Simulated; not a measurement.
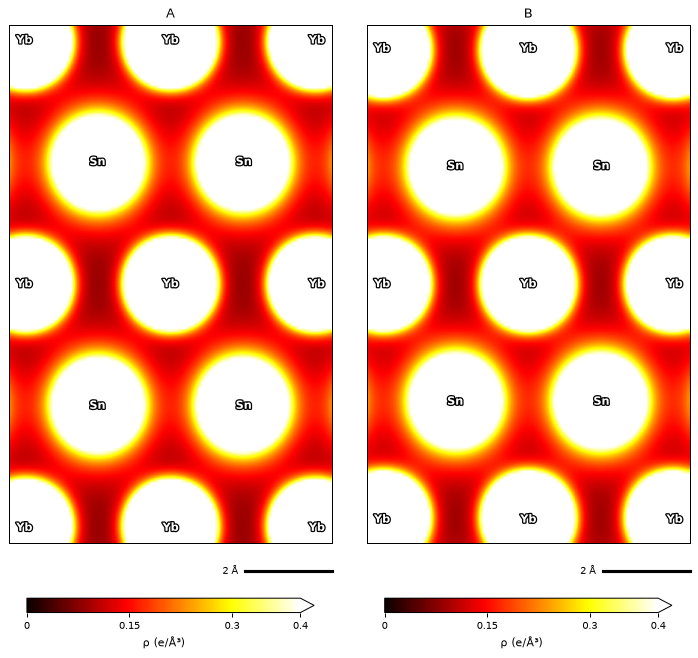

YbSn. The valence pseudo-density of two cells that differ in size and shape, on the (011̄) plane of each (indices in the axes of the calculation cell), at one length scale and on one colour scale; one has 23.9 and the other 25.3 Å³ an atom.

Level of theory: DFT PBE, scalar-relativistic, plane waves, PAW.

The density is the valence pseudo-density of a PAW calculation; it isn't the true density close to the nuclei.

The larger cell:

```
Yb Sn
1.0
     3.35890    0.00000    0.00000
     0.00000    3.35890    0.00000
     0.00000    0.00000    4.47703
Yb Sn
1 1
Direct
  0.00000 0.00000 0.00000
  0.50000 0.50000 0.50000
```

The smaller cell: a = 3.359 Å, b = 3.359 Å, c = 4.238 Å, α = 90.00°, β = 90.00°, γ = 90.00°.

Which panel shows the smaller cell, and what does the compression change?

Answer. Panel B is the smaller cell, by 5 % in volume. From the larger cell to the smaller, the shortest Sn–Sn contact goes from 3.36 to 3.36 Å; Yb–Yb goes from 3.36 to 3.36 Å; Yb–Sn goes from 3.26 to 3.18 Å, and the density at its midpoint from 0.16 to 0.17 e/Å³; the pressure goes from 3.4 to 7 GPa.

Run times: of two timed runs behind this (PBE single point; inputs of 2 atoms), the shorter needed 7.5 s of wall time and the longer 8.3 s, on 2 threads of Arm Neoverse V2. Launch command: `dft run input.yaml --threads 2 --pin off --max-ram 5120MiB --backend cpu --events-out ev --progress --plain --runs-dir out`. The hosts were shared, and the program was a development build.
